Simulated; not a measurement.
**Molecular dynamics of MoSi2 (part 2 of 2)**

The same run, continued: MoSi2 (disordered cell, 6 atoms in the cell); DFT, PBE, paw_fr, spin-orbit coupling; cutoff 420 eV, 4×4×3 k-mesh, Fermi–Dirac smearing of 0.05 eV. The structure is a generated disordered packing, not a quenched model of a glass.

Geometry of the input (Å; fractional positions):
```
4.2822  -0.5456  -0.0722
0.5495  4.0430  0.6400
0.3317  -0.1068  4.8680
Mo 0.7710  0.7699  0.8457
Mo 0.2987  0.5507  0.5737
Si 0.0351  0.2419  0.0067
Si 0.8699  0.2161  0.4573
Si 0.4184  0.0975  0.2880
Si 0.8111  0.7365  0.3402
```

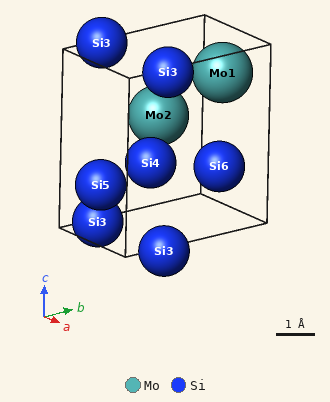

Fig. 1: The geometry at step 10 of the log (spheres-only view of the cell of the calculation, seen slightly off an axis; atoms are numbered from 1 in the order of the input).

```
SCF converged after 8 iterations
Magnetization: |M| = 0.0000 μB,  M = (+0.0000, +0.0000, +0.0000) μB
Absolute magnetization: 0.0000 μB (∫|m|)
  site 0: m = (+0.0000, +0.0000, +0.0000) μB, |m| = 0.0000 μB  (R = 0.97 Å)
  site 1: m = (+0.0000, +0.0000, +0.0000) μB, |m| = 0.0000 μB  (R = 0.94 Å)
  site 2: m = (+0.0000, +0.0000, +0.0000) μB, |m| = 0.0000 μB  (R = 0.95 Å)
  site 3: m = (+0.0000, +0.0000, +0.0000) μB, |m| = 0.0000 μB  (R = 0.91 Å)
  site 4: m = (+0.0000, +0.0000, +0.0000) μB, |m| = 0.0000 μB  (R = 0.95 Å)
  site 5: m = (+0.0000, +0.0000, +0.0000) μB, |m| = 0.0000 μB  (R = 0.91 Å)
Free energy (F): -12453.761418 eV
Harris-Foulkes:  -12453.761418 eV  (|F-HF|=1.82e-11)
Internal energy: -12453.734625 eV  (E = F + TS)
E sigma→0 (E₀):  -12453.748021 eV
Entropy (-TS):   -0.026793 eV (-4.466 meV/atom)
Fermi energy:    14.486470 eV
--- Per-component energies (eV) ---
  E_band       = -147.792392
  E_kinetic    = 1075.135171
  E_local      = -2601.771183  (includes V_loc(G=0)·N_el)
  E_nonlocal   = 395.308692
  E_hartree    = 972.055802
  E_xc         = -598.893997
  E_vxc        = -659.851218  (∫ρ·V_xc dr)
  E_paw        = -8457.968036  (= ΣΔE_a)
  E_vpaw       = -300.725763  (= ΣTr[D̂ρ^β])
  E_aug_tail   = 0.000116  (compensation charges beyond the density's cutoff)
  E_ewald      = -3237.601190
  E_smearing   = -0.026793  (= −TS)
  E_closure    = -0.000000  (closes the sum)
  Σ components = -12453.761418   (vs F -12453.761418, Δ=0.00e0)
--- Forces (eV/Å), atoms counted from 1 ---
  atom   1  Mo    -2.18764290     0.45822842    -0.23639064
  atom   2  Mo     3.67844699     1.04036108    -0.74888487
  atom   3  Si    -0.90279335    -0.62581719     0.56376562
  atom   4  Si    -1.39084320    -0.91564112     1.39637264
  atom   5  Si    -0.19615160    -0.00061524    -0.16186026
  atom   6  Si     0.99898932     0.04348424    -0.81300082
  max |Σ_I F_I| component: 5.26e-6 eV/Å
--- MD trajectory: 20 steps, t = 0.0 → 20.0 fs ---
  final state: T = 1231.2 K   F+E_penalty+E_count = -12453.76141809 eV   E_kin = 0.954872 eV
```

### Trajectory as extended XYZ (Å, eV, eV/Å), 21 frames, from step=0 to step=20
```
6
Lattice="4.2822 -0.5456 -0.0722 0.5495 4.0430 0.6400 0.3317 -0.1068 4.8680" Properties=species:S:1:pos:R:3:forces:R:3 step=0 time_fs=0.0 energy=-12452.84606 temperature=250.0
Mo    4.0052    2.6015    4.5540   -1.2977   0.0326  -0.1496
Mo    1.7721    2.0021    3.1235    0.8859  -0.1230   0.4784
Si    0.2855    0.9579    0.1848   -0.6325   0.4503  -2.4159
Si    3.9957    0.3503    2.3015    1.4960   0.3076   4.2272
Si    1.9406    0.1353    1.4339   -1.6126  -0.0367  -0.2121
Si    3.9910    2.4988    2.0688    1.1608  -0.6309  -1.9280
6
Lattice="4.2822 -0.5456 -0.0722 0.5495 4.0430 0.6400 0.3317 -0.1068 4.8680" Properties=species:S:1:pos:R:3:forces:R:3 step=1 time_fs=1.0 energy=-12452.85298 temperature=245.2
Mo    4.0030    2.6027    4.5550   -1.2954   0.0751  -0.1357
Mo    1.7714    2.0002    3.1235    0.9246  -0.1131   0.4379
Si    0.2903    0.9623    0.1809   -0.6378   0.4099  -2.3383
Si    3.9993    0.3513    2.3008    1.4609   0.2894   4.1765
Si    1.9425    0.1316    1.4345   -1.6477   0.0174  -0.2146
Si    3.9906    2.5004    2.0696    1.1954  -0.6786  -1.9258
6
Lattice="4.2822 -0.5456 -0.0722 0.5495 4.0430 0.6400 0.3317 -0.1068 4.8680" Properties=species:S:1:pos:R:3:forces:R:3 step=2 time_fs=2.0 energy=-12452.86964 temperature=247.3
Mo    4.0010    2.6037    4.5558   -1.2971   0.1164  -0.1208
Mo    1.7706    1.9986    3.1234    0.9797  -0.0961   0.3959
Si    0.2950    0.9671    0.1771   -0.6504   0.3665  -2.2500
Si    4.0037    0.3524    2.3019    1.4018   0.2553   4.1034
Si    1.9441    0.1282    1.4347   -1.6598   0.0688  -0.2099
Si    3.9909    2.5021    2.0699    1.2258  -0.7109  -1.9186
6
Lattice="4.2822 -0.5456 -0.0722 0.5495 4.0430 0.6400 0.3317 -0.1068 4.8680" Properties=species:S:1:pos:R:3:forces:R:3 step=3 time_fs=3.0 energy=-12452.89391 temperature=248.7
Mo    3.9989    2.6048    4.5563   -1.3037   0.1480  -0.1054
Mo    1.7696    1.9970    3.1232    1.0459  -0.0734   0.3551
Si    0.2992    0.9715    0.1730   -0.6641   0.3253  -2.1510
Si    4.0085    0.3531    2.3043    1.3296   0.2286   4.0145
Si    1.9451    0.1250    1.4354   -1.6572   0.1188  -0.2037
Si    3.9918    2.5039    2.0695    1.2494  -0.7473  -1.9095
6
Lattice="4.2822 -0.5456 -0.0722 0.5495 4.0430 0.6400 0.3317 -0.1068 4.8680" Properties=species:S:1:pos:R:3:forces:R:3 step=4 time_fs=4.0 energy=-12452.92690 temperature=312.6
Mo    3.9968    2.6061    4.5568   -1.3181   0.1695  -0.0904
Mo    1.7688    1.9952    3.1228    1.1217  -0.0455   0.3128
Si    0.3029    0.9755    0.1680   -0.6751   0.2848  -2.0313
Si    4.0136    0.3535    2.3080    1.2468   0.2059   3.9053
Si    1.9456    0.1217    1.4366   -1.6469   0.1691  -0.2001
Si    3.9931    2.5058    2.0686    1.2715  -0.7838  -1.8964
6
Lattice="4.2822 -0.5456 -0.0722 0.5495 4.0430 0.6400 0.3317 -0.1068 4.8680" Properties=species:S:1:pos:R:3:forces:R:3 step=5 time_fs=5.0 energy=-12452.96750 temperature=374.3
Mo    3.9947    2.6075    4.5571   -1.3384   0.1928  -0.0768
Mo    1.7680    1.9933    3.1223    1.2107  -0.0092   0.2676
Si    0.3058    0.9801    0.1623   -0.6805   0.2354  -1.8894
Si    4.0194    0.3544    2.3130    1.1448   0.1611   3.7753
Si    1.9458    0.1184    1.4384   -1.6338   0.2218  -0.2006
Si    3.9947    2.5077    2.0672    1.2973  -0.8019  -1.8763
6
Lattice="4.2822 -0.5456 -0.0722 0.5495 4.0430 0.6400 0.3317 -0.1068 4.8680" Properties=species:S:1:pos:R:3:forces:R:3 step=6 time_fs=6.0 energy=-12453.01189 temperature=374.5
Mo    3.9924    2.6088    4.5574   -1.3624   0.2208  -0.0697
Mo    1.7673    1.9913    3.1218    1.3125   0.0321   0.2224
Si    0.3083    0.9848    0.1561   -0.6858   0.1810  -1.7413
Si    4.0256    0.3557    2.3184    1.0243   0.0841   3.6365
Si    1.9454    0.1154    1.4404   -1.6068   0.2658  -0.2011
Si    3.9968    2.5091    2.0653    1.3181  -0.7838  -1.8469
6
Lattice="4.2822 -0.5456 -0.0722 0.5495 4.0430 0.6400 0.3317 -0.1068 4.8680" Properties=species:S:1:pos:R:3:forces:R:3 step=7 time_fs=7.0 energy=-12453.05992 temperature=410.5
Mo    3.9902    2.6100    4.5579   -1.3893   0.2479  -0.0715
Mo    1.7666    1.9895    3.1213    1.4251   0.0742   0.1753
Si    0.3111    0.9891    0.1498   -0.7022   0.1314  -1.5973
Si    4.0318    0.3571    2.3245    0.8871  -0.0116   3.4926
Si    1.9441    0.1125    1.4418   -1.5505   0.2940  -0.1927
Si    3.9997    2.5098    2.0628    1.3299  -0.7359  -1.8064
6
Lattice="4.2822 -0.5456 -0.0722 0.5495 4.0430 0.6400 0.3317 -0.1068 4.8680" Properties=species:S:1:pos:R:3:forces:R:3 step=8 time_fs=8.0 energy=-12453.11319 temperature=517.9
Mo    3.9876    2.6109    4.5587   -1.4215   0.2772  -0.0801
Mo    1.7660    1.9877    3.1210    1.5513   0.1205   0.1202
Si    0.3138    0.9936    0.1427   -0.7248   0.0767  -1.4424
Si    4.0383    0.3584    2.3315    0.7346  -0.1114   3.3389
Si    1.9420    0.1097    1.4429   -1.4735   0.3152  -0.1800
Si    4.0033    2.5104    2.0597    1.3338  -0.6782  -1.7566
6
Lattice="4.2822 -0.5456 -0.0722 0.5495 4.0430 0.6400 0.3317 -0.1068 4.8680" Properties=species:S:1:pos:R:3:forces:R:3 step=9 time_fs=9.0 energy=-12453.17060 temperature=629.6
Mo    3.9847    2.6116    4.5598   -1.4610   0.3097  -0.0998
Mo    1.7652    1.9859    3.1209    1.6953   0.1766   0.0564
Si    0.3162    0.9982    0.1347   -0.7468   0.0137  -1.2704
Si    4.0452    0.3596    2.3398    0.5672  -0.2176   3.1751
Si    1.9393    0.1070    1.4441   -1.3903   0.3341  -0.1686
Si    4.0076    2.5112    2.0560    1.3356  -0.6164  -1.6927
6
Lattice="4.2822 -0.5456 -0.0722 0.5495 4.0430 0.6400 0.3317 -0.1068 4.8680" Properties=species:S:1:pos:R:3:forces:R:3 step=10 time_fs=10.0 energy=-12453.22974 temperature=714.1
Mo    3.9815    2.6122    4.5615   -1.5065   0.3409  -0.1338
Mo    1.7643    1.9838    3.1210    1.8547   0.2461  -0.0111
Si    0.3182    1.0024    0.1262   -0.7699  -0.0500  -1.0909
Si    4.0522    0.3614    2.3493    0.3838  -0.3357   3.0038
Si    1.9362    0.1047    1.4454   -1.3017   0.3466  -0.1571
Si    4.0120    2.5123    2.0516    1.3396  -0.5478  -1.6108
6
Lattice="4.2822 -0.5456 -0.0722 0.5495 4.0430 0.6400 0.3317 -0.1068 4.8680" Properties=species:S:1:pos:R:3:forces:R:3 step=11 time_fs=11.0 energy=-12453.28942 temperature=770.0
Mo    3.9783    2.6127    4.5630   -1.5586   0.3726  -0.1745
Mo    1.7636    1.9817    3.1211    2.0271   0.3239  -0.0814
Si    0.3197    1.0067    0.1173   -0.7918  -0.1175  -0.9084
Si    4.0595    0.3631    2.3596    0.1882  -0.4572   2.8301
Si    1.9324    0.1028    1.4467   -1.2031   0.3496  -0.1470
Si    4.0171    2.5134    2.0465    1.3381  -0.4713  -1.5189
6
Lattice="4.2822 -0.5456 -0.0722 0.5495 4.0430 0.6400 0.3317 -0.1068 4.8680" Properties=species:S:1:pos:R:3:forces:R:3 step=12 time_fs=12.0 energy=-12453.34702 temperature=769.8
Mo    3.9753    2.6133    4.5643   -1.6168   0.4007  -0.2099
Mo    1.7628    1.9797    3.1210    2.2081   0.4035  -0.1516
Si    0.3205    1.0110    0.1082   -0.8115  -0.1847  -0.7293
Si    4.0665    0.3647    2.3705   -0.0107  -0.5680   2.6592
Si    1.9279    0.1011    1.4476   -1.0977   0.3448  -0.1390
Si    4.0228    2.5146    2.0412    1.3285  -0.3963  -1.4294
6
Lattice="4.2822 -0.5456 -0.0722 0.5495 4.0430 0.6400 0.3317 -0.1068 4.8680" Properties=species:S:1:pos:R:3:forces:R:3 step=13 time_fs=13.0 energy=-12453.40335 temperature=835.6
Mo    3.9721    2.6140    4.5653   -1.6793   0.4218  -0.2334
Mo    1.7621    1.9780    3.1207    2.3948   0.4846  -0.2201
Si    0.3210    1.0151    0.0992   -0.8313  -0.2474  -0.5557
Si    4.0729    0.3661    2.3825   -0.2073  -0.6746   2.4896
Si    1.9230    0.1001    1.4482   -0.9864   0.3264  -0.1333
Si    4.0290    2.5154    2.0361    1.3096  -0.3109  -1.3471
6
Lattice="4.2822 -0.5456 -0.0722 0.5495 4.0430 0.6400 0.3317 -0.1068 4.8680" Properties=species:S:1:pos:R:3:forces:R:3 step=14 time_fs=14.0 energy=-12453.45948 temperature=892.3
Mo    3.9688    2.6150    4.5663   -1.7468   0.4372  -0.2478
Mo    1.7616    1.9763    3.1204    2.5846   0.5645  -0.2900
Si    0.3212    1.0193    0.0903   -0.8500  -0.3058  -0.3877
Si    4.0786    0.3672    2.3953   -0.3984  -0.7659   2.3252
Si    1.9176    0.0996    1.4488   -0.8705   0.2947  -0.1306
Si    4.0364    2.5161    2.0309    1.2810  -0.2247  -1.2691
6
Lattice="4.2822 -0.5456 -0.0722 0.5495 4.0430 0.6400 0.3317 -0.1068 4.8680" Properties=species:S:1:pos:R:3:forces:R:3 step=15 time_fs=15.0 energy=-12453.51400 temperature=945.0
Mo    3.9653    2.6160    4.5672   -1.8181   0.4513  -0.2569
Mo    1.7617    1.9746    3.1200    2.7736   0.6457  -0.3620
Si    0.3209    1.0234    0.0813   -0.8646  -0.3641  -0.2235
Si    4.0841    0.3681    2.4085   -0.5821  -0.8339   2.1690
Si    1.9119    0.0997    1.4491   -0.7546   0.2532  -0.1326
Si    4.0446    2.5173    2.0259    1.2457  -0.1521  -1.1939
6
Lattice="4.2822 -0.5456 -0.0722 0.5495 4.0430 0.6400 0.3317 -0.1068 4.8680" Properties=species:S:1:pos:R:3:forces:R:3 step=16 time_fs=16.0 energy=-12453.56647 temperature=1036.6
Mo    3.9615    2.6169    4.5682   -1.8924   0.4670  -0.2607
Mo    1.7619    1.9728    3.1197    2.9633   0.7302  -0.4379
Si    0.3199    1.0279    0.0721   -0.8754  -0.4262  -0.0593
Si    4.0894    0.3685    2.4219   -0.7598  -0.8823   2.0181
Si    1.9060    0.1004    1.4491   -0.6398   0.2041  -0.1396
Si    4.0537    2.5186    2.0208    1.2040  -0.0929  -1.1205
6
Lattice="4.2822 -0.5456 -0.0722 0.5495 4.0430 0.6400 0.3317 -0.1068 4.8680" Properties=species:S:1:pos:R:3:forces:R:3 step=17 time_fs=17.0 energy=-12453.61732 temperature=1125.4
Mo    3.9571    2.6181    4.5691   -1.9689   0.4783  -0.2593
Mo    1.7621    1.9709    3.1197    3.1550   0.8169  -0.5163
Si    0.3184    1.0323    0.0630   -0.8856  -0.4858   0.1023
Si    4.0946    0.3682    2.4357   -0.9337  -0.9149   1.8670
Si    1.8998    0.1013    1.4485   -0.5226   0.1492  -0.1470
Si    4.0636    2.5198    2.0156    1.1558  -0.0438  -1.0466
6
Lattice="4.2822 -0.5456 -0.0722 0.5495 4.0430 0.6400 0.3317 -0.1068 4.8680" Properties=species:S:1:pos:R:3:forces:R:3 step=18 time_fs=18.0 energy=-12453.66722 temperature=1211.2
Mo    3.9523    2.6193    4.5701   -2.0463   0.4796  -0.2534
Mo    1.7624    1.9688    3.1198    3.3424   0.9019  -0.5965
Si    0.3167    1.0364    0.0542   -0.8937  -0.5402   0.2626
Si    4.0997    0.3670    2.4505   -1.0990  -0.9297   1.7101
Si    1.8938    0.1020    1.4473   -0.4092   0.0961  -0.1534
Si    4.0740    2.5206    2.0100    1.1059  -0.0077  -0.9694
6
Lattice="4.2822 -0.5456 -0.0722 0.5495 4.0430 0.6400 0.3317 -0.1068 4.8680" Properties=species:S:1:pos:R:3:forces:R:3 step=19 time_fs=19.0 energy=-12453.71532 temperature=1212.0
Mo    3.9473    2.6206    4.5711   -2.1208   0.4726  -0.2443
Mo    1.7630    1.9670    3.1200    3.5187   0.9763  -0.6759
Si    0.3152    1.0402    0.0458   -0.8996  -0.5882   0.4184
Si    4.1043    0.3652    2.4658   -1.2519  -0.9288   1.5518
Si    1.8878    0.1024    1.4458   -0.2997   0.0466  -0.1581
Si    4.0851    2.5211    2.0041    1.0533   0.0215  -0.8919
6
Lattice="4.2822 -0.5456 -0.0722 0.5495 4.0430 0.6400 0.3317 -0.1068 4.8680" Properties=species:S:1:pos:R:3:forces:R:3 step=20 time_fs=20.0 energy=-12453.76142 temperature=1231.2
Mo    3.9419    2.6218    4.5721   -2.1876   0.4582  -0.2364
Mo    1.7638    1.9654    3.1198    3.6784   1.0404  -0.7489
Si    0.3139    1.0433    0.0377   -0.9028  -0.6258   0.5638
Si    4.1085    0.3631    2.4808   -1.3908  -0.9156   1.3964
Si    1.8821    0.1029    1.4439   -0.1962  -0.0006  -0.1619
Si    4.0967    2.5215    1.9981    0.9990   0.0435  -0.8130
```

### Results in brief

```json
{"quantity": "outcome", "value": "finished"}
{"quantity": "mean temperature over the second half", "value": "977 K"}
{"quantity": "trajectory", "value": "20 steps, 20 fs"}
{"quantity": "ensemble", "value": "nvt_langevin"}
{"quantity": "temperature in the input", "value": "300.0 K"}
{"quantity": "time step", "value": "1.0 fs"}
{"quantity": "electrons treated", "value": "44"}
{"quantity": "potential energy (free energy of the electrons) (last step)", "value": "−12453.7614 eV"}
{"quantity": "Fermi energy (last step)", "value": "14.486 eV"}
{"quantity": "net moment of the cell (last step)", "value": "0.00 μB"}
{"quantity": "integrated absolute moment (last step)", "value": "0.00 μB"}
{"quantity": "largest force (length of the vector) (last step)", "value": "3.895 eV/Å"}
{"quantity": "wall time", "value": "4.2 min (CPU time 8.4 min)"}
{"quantity": "peak memory", "value": "0.79 GiB"}
```

### Remarks

Settings noted for this run: hamiltonian.pseudopotentials set to {"kind": "paw_fr"} (from {"kind": "paw"}); magnetization set to {"noncollinear": true, "spin_orbit": true} (from {"spin_polarized": false}). So short a trajectory is not equilibrated. The logged temperature at the start can lie below the typed one, since it is counted over all degrees of freedom. The mean temperature stays far from the 300 K of the thermostat over the second half: the run isn't equilibrated.

Hardware used: 2 threads of Arm Neoverse V1. The host was shared with other jobs. The program was a development build.
